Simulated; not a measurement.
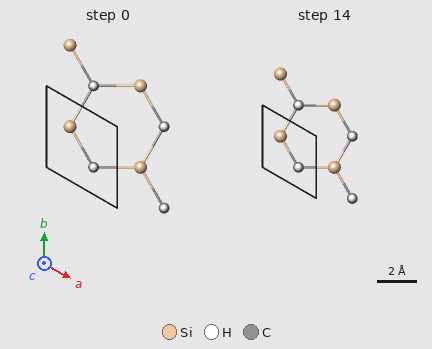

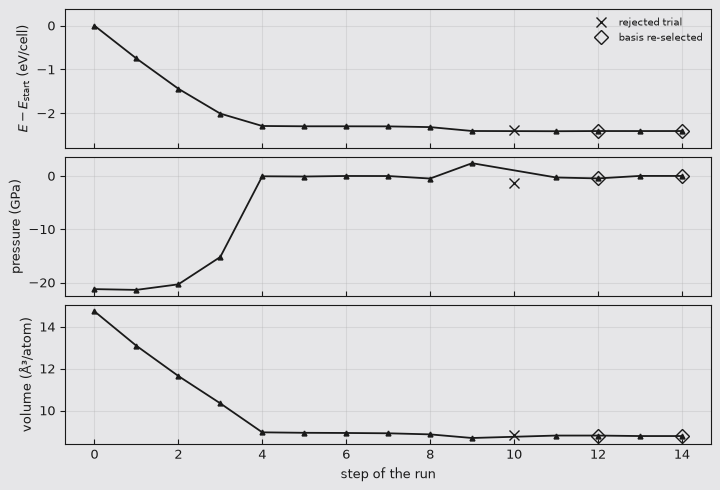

First and last geometry of a relaxation of a crystal of SiHC (a generated structure, set up in P-6m2) (coarse preliminary run), with the history of the run. A ball-and-stick model of the cell of the calculation, repeated 2 × 2 × 1 with one cell outlined, seen along the c axis.

The calculation used DFT PBE, scalar-relativistic, plane waves, PAW. (plane-wave cutoff 420 eV; k-point mesh 6 × 6 × 6; occupations gaussian; smearing width 0.1 eV; no spin polarisation; cell and atoms relaxed; force threshold 0.04 eV/Å; at most 70 steps)

Read the history and describe the run.

Answer. It converged. No atom moves by more than 0.005 Å relative to the cell. Cell: a = b 4.268 → 3.260 Å (−23.6 %), c 2.802 → 2.862 Å (+2.2 %). Volume −40.4 %. Some distances before and after: C–Si 2.464 → 1.882 Å, Si–Si 2.802 → 2.862 Å, C–H 1.401 → 1.431 Å. The space group stays P-6m2 (No. 187). The energy falls by 2.404 eV per cell of the calculation in 11 accepted moves (14 points after the start). All forces vanish by symmetry, so only the cell relaxes. The pressure goes from −21.23 to 0.00 GPa. The line search rejected the trial step at point 10 of the run, counted from 0. At 2 points the geometry stayed and the basis and grid were re-selected for the new cell (energy shift of 4.1 meV per cell of the calculation at most each time). Cost: 30 s on 1 thread of Intel(R) Xeon(R) Processor @ 2.70GHz, on a shared host, peak memory 0.33 GiB.

```csv
step,"E − E(0), meV/atom","pressure, GPa","volume, Å³/atom",note
0,0.00,-21.23,14.737,
1,-249.38,-21.37,13.092,
2,-479.34,-20.33,11.648,
3,-668.66,-15.20,10.342,
4,-762.71,-0.06,8.958,
5,-765.05,-0.10,8.936,
6,-765.12,0.00,8.927,
7,-765.70,-0.01,8.912,
8,-771.26,-0.48,8.860,
9,-800.81,2.39,8.687,
10,-796.48,-1.25,8.832,rejected
11,-802.52,-0.28,8.804,
12,-801.17,-0.46,8.804,"same geometry, new basis"
13,-801.25,0.01,8.781,
14,-801.18,0.00,8.781,"same geometry, new basis"
```

Limits of the set-up: the k-point mesh may be coarse for a cell with partly filled bands.
